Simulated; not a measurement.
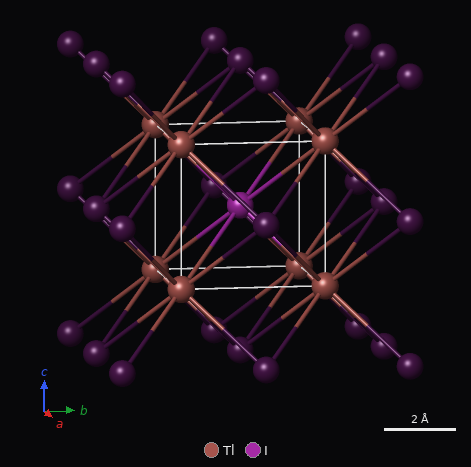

The figure gives a ball-and-stick picture of the atoms, viewed slightly off an axis. The parallelepiped is the conventional unit cell. Neighbours across the faces are drawn wherever a bond reaches them, in fainter colours.

TlI, caesium chloride (CsCl, B2) type, space group Pm-3m (No. 221), a = 4.167 Å, b = 4.167 Å, c = 4.167 Å, α = 90.00°, β = 90.00°, γ = 90.00°. The structure was taken from a structure type filled with these elements by a generator (whether the compound takes this form wasn't checked). The cell was then strained or its atoms displaced on purpose. A calculation with the program used it as input.

This one geometry was computed with an electronic-structure code (DFT, plane waves, PAW) at three levels of theory: PBE, HSE06 and r2SCAN. It was relaxed with r2SCAN and then strained.

How does the band gap change with the level of theory?

PBE: a gap of 1.53 eV, indirect; r2SCAN: a gap of 1.88 eV, indirect; HSE06: a gap of 2.14 eV, indirect.

Collect the results in a table.

| level | cutoff (eV) | k-mesh of the run's cell | gap (eV) | pressure (GPa) |
| --- | --- | --- | --- | --- |
| PBE | 420 | 6×6×6 | 1.53 | 1.7 |
| HSE06 | 420 | 4×4×4 | 2.14 | 1.6 |
| r2SCAN | 500 | 6×6×6 | 1.88 | 1.3 |

Gaps are taken on the k-mesh, the band path or extra points of each run.

Wall-clock times with 2 atoms in the input: PBE single point, 2.5 s; r2SCAN single point, 5.6 s; HSE06 single point, 63 s. They ran on 4 threads (processor not recorded). Launch command: `dft run input.yaml --threads 4 --pin off --max-ram 3686MiB --backend cpu --events-out ev --progress --plain --runs-dir out`. The times give a sense of scale, and aren't a controlled comparison. The program was a development build.
